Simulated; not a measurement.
Given this structure:

```
Rb Cl
1.0
     4.00247    0.00000    0.00000
     0.00000    4.00247    0.00000
     0.00000    0.00000    4.00247
Rb Cl
1 1
Cartesian
  2.0012 2.0012 2.0012
  0.0000 0.0000 0.0000
```

Question: Give a crystallographic description of this input.

Answer: Formula: RbCl. It takes space group Pm-3m (No. 221) on a primitive cubic lattice. It belongs to the family called caesium chloride (CsCl, B2) type. Content of the cell: 1 Rb, 1 Cl (Z = 1). The Rb atoms are each bonded to eight Cl in a cubic arrangement at 3.47 Å. The Cl atoms are each bonded to eight Rb in a cubic arrangement at 3.47 Å. The bonds build a three-dimensional framework.

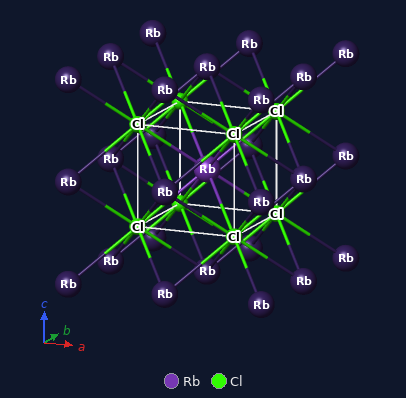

Ball-and-stick representation of a periodic structure, projected slightly off an axis. Atoms at the boundary of the conventional unit cell (the box) are drawn once for each face, edge or corner they touch. Atoms of adjacent cells appear where they bond to atoms in the box, in fainter colours.

The structure was taken from a measured structure from the Crystallography Open Database. Earlier steps of the study may have refined or changed the cell and positions. It went into a calculation with the program.

Cost: the PBE phonon run behind this took 56 s (wall time) on one thread of Arm Neoverse V2, with a peak memory of 0.48 GiB. The command was `dft run input.yaml --threads 1 --pin off --max-ram 2048MiB --backend cpu --events-out ev --progress --plain --runs-dir out`. The host was shared, and the program was a development build.
